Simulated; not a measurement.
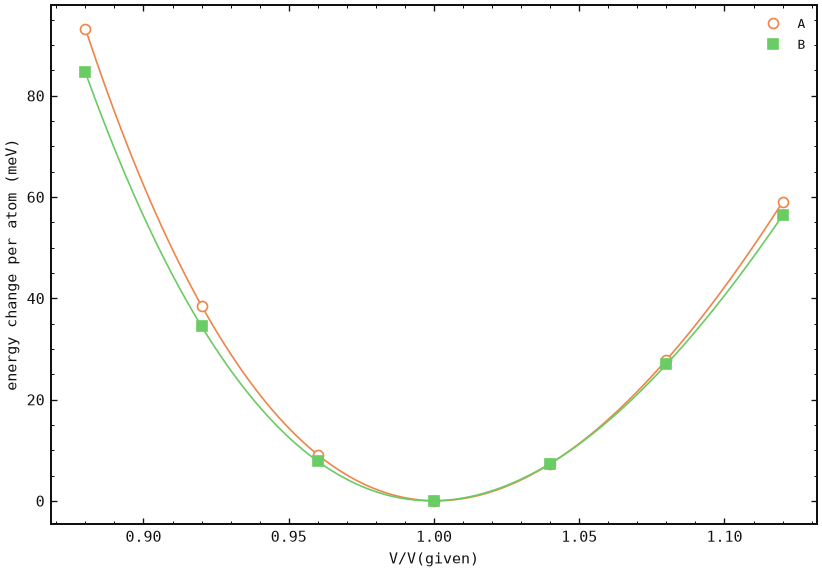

The plot gives the computed energy change per atom against V/V(given), with one curve for each functional, for Se (space group P6_3/mmc). The labels are replaced by letters. In alphabetical order the cases are: PBE; r2SCAN.

How it was computed, with an electronic-structure code: plane-wave DFT, scalar-relativistic PAW made under PBE with cores redone for the functional, no dispersion; the given relaxed cell is scaled uniformly, energy at zero smearing counts from the unscaled cell, pressure at the given Fermi-Dirac smearing is positive in compression. All runs: no spin polarisation.

- smearing width: 0.1 eV
- k mesh: 11×11×5

Question: Which letter stands for which functional?

Answer: A: r2SCAN; B: PBE.

Run times: 14 timed runs behind this (inputs of 4 atoms) needed 9.7 to 32 s of wall time each (median 16 s), on one thread of Intel Xeon Platinum 8259CL (Skylake/Cascade Lake). The hosts were shared, and the program was a development build.
